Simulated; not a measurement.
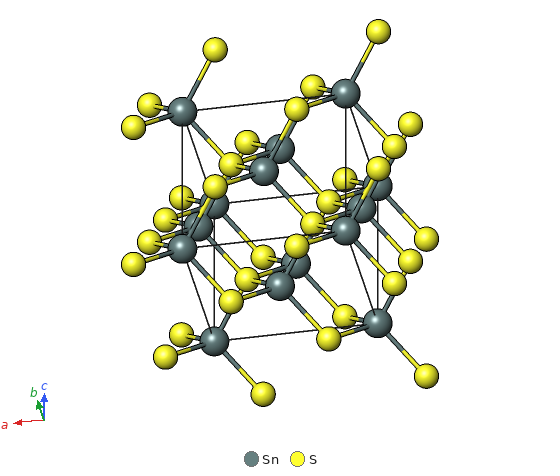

SnS (space group F-43m, No. 216). Coordinates: the input geometry of an electronic-structure calculation (not necessarily at equilibrium); the starting structure was generated, so it need not be a known form of this composition.

Bonds are taken as S–Sn below 3.2 Å; no other contact counts. The graph is simplified in the usual way: terminal and isolated atoms are pruned, two-connected atoms become edges.

Question: What kind of net remains, and which atoms are its nodes?

Answer: A uninodal 4-connected, three-periodic net: Sn and S are 4-connected nodes.

Question: Does the net have a name?

Answer: It is the dia net, known from diamond, zinc blende and cristobalite.

Question: Is the net interpenetrated?

Answer: It is a single net, without interpenetration.

Question: Give the first six terms of the coordination sequence (nodes one, two, three … edges away).

Answer: Sn and S: 4, 12, 24, 42, 64, 92.

Question: Give the point symbol of each node (shortest cycle at each angle).

Answer: Sn and S: 6^6.

Time and hardware: the HSE06 single point behind this (2 atoms in its input) took 22 s on 4 threads (processor not recorded). The command was `dft run input.yaml --threads 4 --pin off --max-ram 3686MiB --backend cpu --events-out ev --progress --plain --runs-dir out`. The program was a development build.
